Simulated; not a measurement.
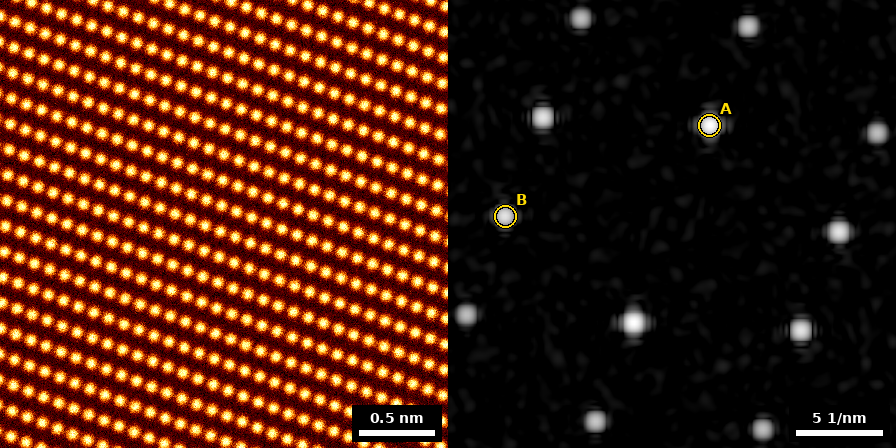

Dark-field STEM-like image of a crystal. The image is simulated as a sum over atoms of Z^1.6, blurred by a 0.55 Å probe (no channelling). The probe carries 15 % of its weight in a tail 2.5 times as wide. The display is stretched by a gamma of 0.65; percentages refer to the linear signal. Shot noise was added.

The right panel is the modulus of the image's Fourier transform on a logarithmic scale.

Which lattice spacings do the marked spots stand for, and what angle do A and B enclose?

Answer. A: 1.6 Å, B: 1.0 Å; A and B enclose about 108°.

The crystal is Mn (Pm-3m, No. 221) along [221]; the spots are (-1 1 0) and (0 -1 2). Structure used: coordinates from a relaxation with DFT, revPBE, plane waves (420 eV) with PAW, scalar-relativistic; the starting structure was generated, so it need not be a known form of this composition.

The revPBE relaxation behind this needed 2.6 s (wall time) on 2 threads of Arm Neoverse V2. The host was shared with other jobs. The program was a development build.
